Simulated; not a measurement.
**Band-structure calculation of ZrO2**

ZrO2 (Fm-3m, 3 atoms in the cell), computed with DFT, PBE, plane waves, PAW, no spin polarisation.

The structure was built on a prototype by a generator. The geometry comes from this level: r2SCAN (a point of a series of strains). It belongs to a series of runs on one base structure; here: hydrostatic strain +1.5%.

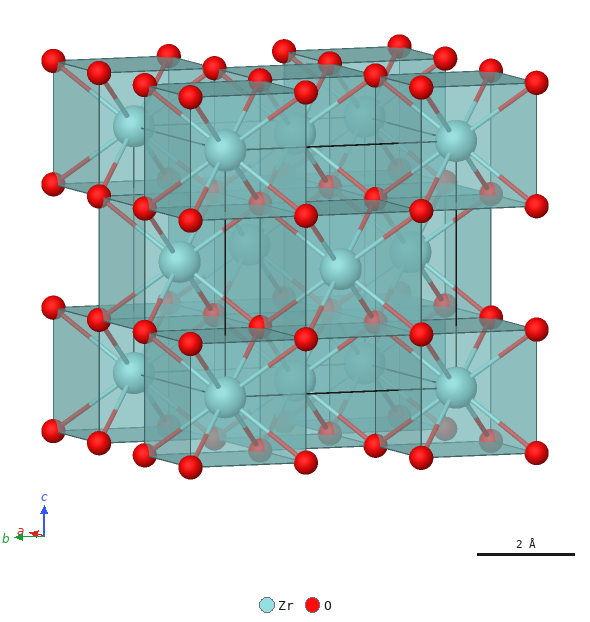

The structure as given in the input (polyhedral view of the cell 4 times as large as that of the calculation, set on its symmetry axes, seen at an oblique angle; polyhedra are completed across the faces of the cell).

## Input file
```yaml
crystal:
  lattice:
    - [0.0, 2.583393234, 2.583393234]
    - [2.583393234, 0.0, 2.583393234]
    - [2.583393234, 2.583393234, 0.0]
  atoms:
    - { symbol: Zr, position: [0.0, 0.0, 0.0] }
    - { symbol: O, position: [0.25, 0.25, 0.25] }
    - { symbol: O, position: [0.75, 0.75, 0.75] }
kpoints:
  mp_grid: { grid: [8, 8, 8] }
  band_path:
    path:
      - [0.0, 0.0, 0.0]
      - [0.5, 0.0, 0.5]
      - [0.625, 0.25, 0.625]
      - [0.375, 0.375, 0.75]
      - [0.5, 0.5, 0.5]
      - [0.5, 0.25, 0.75]
    npoints: 1
hamiltonian:
  xc: pbe
scf:
  occupations: { method: fermi_dirac, width: 0.02 }
  n_extra_bands: 4
output:
  forces: true
  stress: true
  eigenvalues: true
```

Run on 4 threads of an Arm (aarch64) CPU, shared host.

## Log
```
scf.n_extra_bands = 4 over 12 filled bands (N_el = 24.0): the run solves 16 bands
Engine: dft, aarch64-unknown-linux-gnu
Pseudopotentials: kind: paw
Pseudopotential: Zr, paw, valence charge 12, recommended cutoff 420 eV (normal), Zr.paw
Pseudopotential: O, paw, valence charge 6, recommended cutoff 420 eV (normal), O.paw
Functional definition: PBE
  parameter kappa = 0.804
  parameter beta = 0.06672455060314922
  exchange = pbe_x(kappa = kappa, mu = beta*pi^2/3)
  correlation = pbe_c(beta = beta)
Crystal: 3 atoms, lattice volume = 34.483 Å³
Basis set: ecut = 420 eV, 645 PW (Γ), exchange–correlation on 50×50×50 points (8 copies of the dense FFT grid, shifted against one another)
Bands: 16, of which v1, the nominal top of the filled ones, is band 12 counted from 1 (11 counted from 0)
Symmetry: 48 space group operations
Space group: Fm-3m (ITA 225), of the structure as read, at distance tolerance 3.3e-5 Å
k-points: 29 of 512
Non-local potential: Zr, projectors of the file, l = 0: 3, l = 1: 2, l = 2: 2, l = 3: 2
Non-local potential: O, projectors of the file, l = 0: 2, l = 1: 2, l = 2: 1
PAW form: soft (Blöchl's): semilocal exchange-correlation on the pseudo side does not see the compensation charge
PAW one-centre angular grid: Zr, 590 points (default); XC on 64 Gauss nodes
PAW one-centre angular grid: O, 110 points (default); XC on 64 Gauss nodes
Initial density: superposition of atomic densities (neutral atoms: chi_scale 0, normalization atom), corrected by the library's trained network
Initial wavefunctions: pseudopotential atomic-orbital guess
Functional: x = pbe(κ = 0.804, μ = 0.2195149727645171), c = pbe(β = 0.06672455060314922)
SCF iter   1: F=—  HF=-5323.798987 eV  |F-HF|=—  |Δ(HF+E_count)|=         —  Δρ=2.17e-3  dr2=1.25e-3  ethr=1.77e-3  ⟨swp⟩=6.0  Hψ=2179  notcnv=0
preconditioner: auto → none  [insulator: Δε(μ)=3.269 eV  Ē_g=16.943 eV  σ=0.020 eV  W_gap=1.00  n_scr=14 (ndim 8)  ℏωp=29.7 eV  f_vac=0.027  D(μ)=0.00/eV (n_scr^D=0)  ε∞_Penn≈4.1]
SCF iter   2: F=—  HF=-5323.798745 eV  |F-HF|=—  |Δ(HF+E_count)|=   2.41e-4  Δρ=1.63e-3  dr2=7.91e-4  ethr=5.20e-6  ⟨swp⟩=2.1  Hψ=1151  notcnv=0
SCF iter   3: F=—  HF=-5323.798569 eV  |F-HF|=—  |Δ(HF+E_count)|=   1.76e-4  Δρ=5.47e-4  dr2=2.04e-5  ethr=3.30e-6  ⟨swp⟩=2.0  Hψ=700  notcnv=0
SCF iter   4: F=—  HF=-5323.798696 eV  |F-HF|=—  |Δ(HF+E_count)|=   1.26e-4  Δρ=1.66e-4  dr2=1.93e-6  ethr=8.49e-8  ⟨swp⟩=2.0  Hψ=713  notcnv=0
iter 5 did not close the SCF: its close was put off for the readings that it lacked (scf_convergence_deferred on its scf_iter line)
SCF iter   5: F=-5323.798703 eV  HF=-5323.798703 eV  |F-HF|=4.43e-8  |Δ(HF+E_count)|=   7.55e-6  Δρ=1.18e-5  dr2=1.28e-8  ethr=8.03e-9  ⟨swp⟩=2.0  Hψ=812  notcnv=0
SCF iter   6: F=-5323.798703 eV  HF=-5323.798703 eV  |F-HF|=2.16e-10  |Δ(HF+E_count)|=   5.24e-8  Δρ=2.12e-6  dr2=1.05e-9  ethr=5.33e-11  ⟨swp⟩=2.0  Hψ=1581  notcnv=0
SCF 1 converged in 6 iterations: F = -5323.798703 eV  dr2 = 1.05e-9
  greatest PAW one-centre occupation: 0.995 electrons in one spin orbital (limit 2), on the Zr atom at site 0 (counted from 0), in its partial waves of l = 0
```

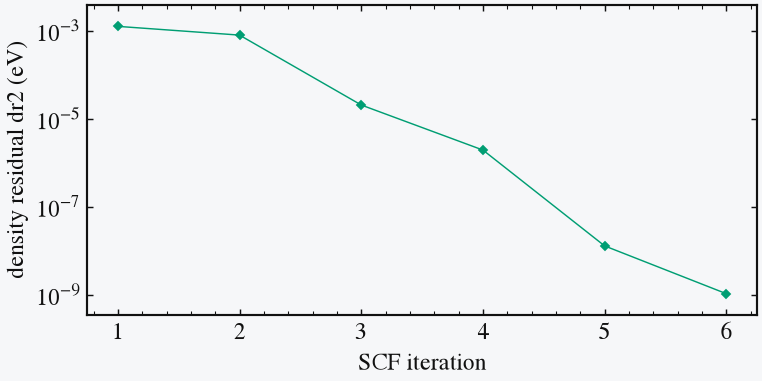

Convergence of the self-consistent field: density residual dr2 against the SCF iteration. The residual falls at every step.

```
NSCF: frozen V_eff on 6 k-points
SCF converged after 6 iterations
Free energy (F): -5323.798703 eV
Harris-Foulkes:  -5323.798703 eV  (|F-HF|=2.16e-10)
Internal energy: -5323.798703 eV  (E = F + TS)
E sigma→0 (E₀):  -5323.798703 eV
Fermi energy:    13.054573 eV
--- Per-component energies (eV) ---
  E_band       = -77.852641
  E_kinetic    = 683.949009
  E_local      = -1174.446579  (includes V_loc(G=0)·N_el)
  E_nonlocal   = 171.009904
  E_hartree    = 386.387707
  E_xc         = -311.077321
  E_vxc        = -381.636435  (∫ρ·V_xc dr)
  E_paw        = -3268.450437  (= ΣΔE_a)
  E_vpaw       = -149.508459  (= ΣTr[D̂ρ^β])
  E_aug_tail   = 0.004899  (compensation charges beyond the density's cutoff)
  E_ewald      = -1811.175886
  E_smearing   = -0.000000  (= −TS)
  E_closure    = 0.000000  (closes the sum)
  Σ components = -5323.798703   (vs F -5323.798703, Δ=0.00e0)
--- Forces (eV/Å), atoms counted from 1 ---
  atom   1  Zr    -0.00000000     0.00000000     0.00000000
  atom   2  O     -0.00000000     0.00000000    -0.00000000
  atom   3  O     -0.00000000    -0.00000000     0.00000000
  max |Σ_I F_I| component: 4.63e-18 eV/Å
--- Stress (GPa, compression-positive) ---
       -6.600278      -0.000000       0.000000
       -0.000000      -6.600278      -0.000000
        0.000000      -0.000000      -6.600278
  P = ⅓ Tr σ = -6.6003 GPa (-66.003 kbar)
--- Band table (eV; the first three rows and the last of 29) ---
  k-point 0: bands = ["-36.8623", "-14.6738", "-14.6738", "-14.6738", "-6.5490", "-4.1531", "6.4584", "6.4584", "6.4584", "10.9178", "10.9178", "10.9178", "14.6677", "14.6677", "17.6815", "20.2661"]
  k-point 1: bands = ["-36.8569", "-14.7628", "-14.6823", "-14.6823", "-6.3583", "-4.2933", "6.6000", "6.6000", "6.8430", "10.5532", "10.6554", "10.6554", "14.9270", "14.9270", "18.1540", "19.7935"]
  k-point 2: bands = ["-36.8439", "-14.9661", "-14.7028", "-14.7028", "-5.9351", "-4.5592", "6.9509", "6.9509", "7.7604", "9.8292", "10.1861", "10.1861", "15.3004", "15.3004", "17.9341", "19.6694"]
  k-point 28: bands = ["-36.8133", "-15.0535", "-15.0535", "-14.8202", "-4.9522", "-4.9522", "6.8806", "6.9507", "9.1340", "9.1340", "10.1117", "11.2453", "15.6787", "15.7895", "17.3395", "17.3395"]
```

## File bands.tsv
```
# k_distance	band_0	band_1	band_2	band_3	band_4	band_5	band_6	band_7	band_8	band_9	band_10	band_11	band_12	band_13	band_14	band_15
# fermi_ev = 13.054573
# lock_threshold_ev = 1e-6
# [0, 0, 0] at k_distance = 0.000000
# [0.5, 0, 0.5] at k_distance = 1.216072
# [0.625, 0.25, 0.625] at k_distance = 1.646019
# [0.375, 0.375, 0.75] at k_distance = 2.390708
# [0.5, 0.5, 0.5] at k_distance = 3.135397
# [0.5, 0.25, 0.75] at k_distance = 3.995290
# levels_relative_to = fermi_ev
# free_energy_ev = -5323.798703
# largest_residual_norms_ev = 1.564e-3 7.020e-4 6.647e-4 9.415e-4 2.177e-4 4.064e-4 5.749e-4 9.608e-4 1.434e-3 1.135e-3 9.437e-4 9.318e-4 1.370e-3 1.648e-3 1.725e-3 1.590e-3
0.000000	-49.916827	-27.728359	-27.728359	-27.728359	-19.603551	-17.207718	-6.596161	-6.596161	-6.596161	-2.136752	-2.136752	-2.136752	1.613170	1.613170	4.626947	7.211495
1.216072	-49.867919	-28.328862	-27.871867	-27.871867	-18.308970	-17.726123	-7.283377	-4.686957	-4.686957	-3.067241	-3.067241	-1.622168	2.020401	2.875838	3.814159	5.273616
1.646019	-49.868935	-28.207836	-28.015831	-27.844103	-18.189490	-17.854756	-6.712826	-5.112108	-4.599304	-3.725082	-2.802025	-1.937864	2.231593	2.884588	4.152412	4.696210
2.390708	-49.868935	-28.207836	-28.015831	-27.844103	-18.189490	-17.854756	-6.712826	-5.112108	-4.599304	-3.725082	-2.802025	-1.937864	2.231593	2.884588	4.152412	4.696210
3.135397	-49.880063	-28.284563	-27.786167	-27.786167	-18.677744	-17.623357	-5.622468	-5.622468	-4.062699	-4.050214	-3.222104	-3.222104	2.198098	2.198098	4.060524	6.376197
3.995290	-49.867882	-28.108065	-28.108065	-27.874731	-18.006742	-18.006742	-6.173944	-6.103899	-3.920549	-3.920549	-2.942918	-1.809291	2.624126	2.734928	4.284894	4.284894
```

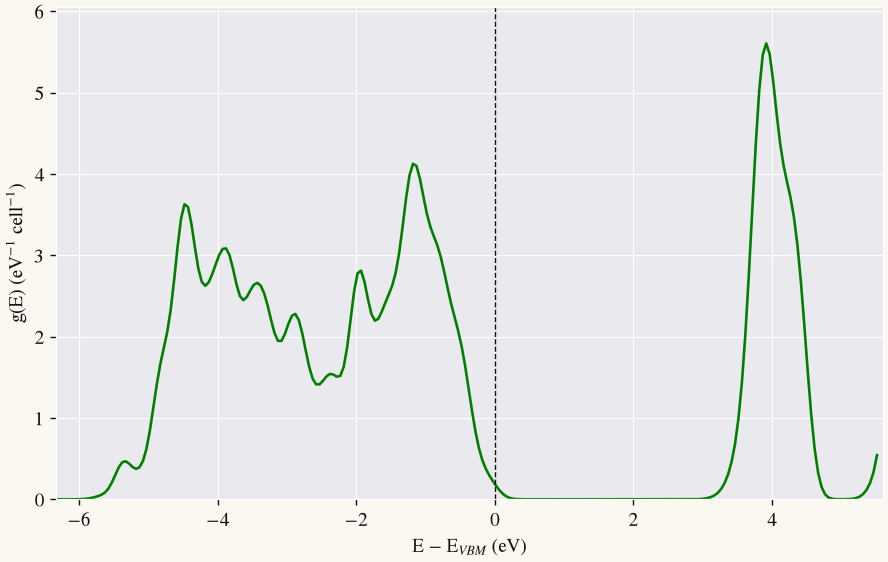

Density of states (the curve is built from the levels of the k mesh with Gaussians 0.3 eV wide, which also blur the band edges), with energies from the valence-band top. There is a gap of 3.24 eV on the k-point mesh. Small ripples come from the finite k-point mesh.

## Summary

- outcome: converged
- space group (tolerance 0.01 Å): Fm-3m (225)
- electrons treated: 24
- free energy: −5323.7987 eV
- Fermi energy: 13.055 eV
- gap on the k-point mesh: 3.24 eV
- pressure: −6.60 GPa
- largest force (length of the vector): under 0.001 eV/Å
- wall time: 0.56 s (CPU time 1.6 s)
- peak memory: 0.3 GiB

## Notes

The cell is under a tension of 6.6 GPa at this level, so it is not at its equilibrium volume.
